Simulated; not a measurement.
```
Gd Cu Si Li
1.0
    -4.01272   -4.01272    0.00000
     4.01272   -4.01272    0.00000
     0.00000    0.00000    9.96655
Gd Cu Si Li
4 8 8 1
Direct
  0.46593 0.53443 0.00241
  0.50103 0.99948 0.50238
  0.03602 0.96432 0.00240
  0.00090 0.49934 0.50238
  0.25097 0.24939 0.25363
  0.25105 0.74946 0.74604
  0.75093 0.74941 0.25363
  0.75103 0.24944 0.75246
  0.25101 0.74951 0.25879
  0.25098 0.24935 0.75121
  0.75096 0.24949 0.25235
  0.75096 0.74937 0.75121
  0.00274 0.50112 0.87920
  0.00000 0.00037 0.38423
  0.49939 0.99777 0.87924
  0.50186 0.49850 0.38424
  0.00279 0.50123 0.12566
  0.00007 0.00028 0.62058
  0.49928 0.99772 0.12562
  0.50187 0.49848 0.62058
  0.75115 0.24951 0.00252
```

Spin-polarised.

All numbers below come from DFT PBE, scalar-relativistic, plane waves, PAW.

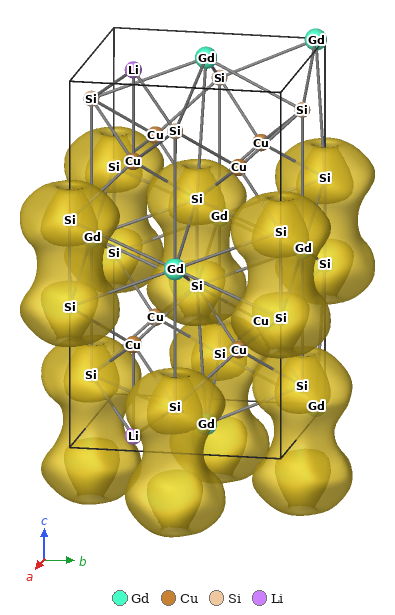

LiGd4Cu8Si8 (cell with a defect). Isosurface of the electron localisation function at 0.6 (yellow), seen slightly off an axis. Core shells and regions of very low density are left out. Sticks mark near contacts.

Where are the electrons localised?

Answer. The ELF exceeds this value in four regions between bonded Si–Si atoms, counted in one cell of 21 atoms. Any copies at cell faces, edges or corners count once.

Values along the shortest contacts:
Si–Si (2.36 Å): the ELF peaks at about 0.85 between the atoms. Li–Si (2.36 Å): the ELF peaks at about 0.70 in the valence shell of Si, 1.0 Å from its nucleus, and is about 0.65 at the midpoint.

How are the moments arranged in this solution?

Answer. Parallel moments (a ferromagnetic arrangement) in this solution; site moments Gd: +6.9 μB (×2) and +6.8 μB (×2) in one cell of 21 atoms.

Cost: the PBE relaxation behind this (21 atoms in its input) took 6.2 min of wall time on 8 threads of Arm Neoverse V2, with a peak memory of 3 GiB. Command: `dft run input.yaml --threads 8 --pin off --max-ram 14336MiB --backend cpu --events-out ev --progress --plain --runs-dir out`. The host was shared, so the time is rough. The program was a development build.
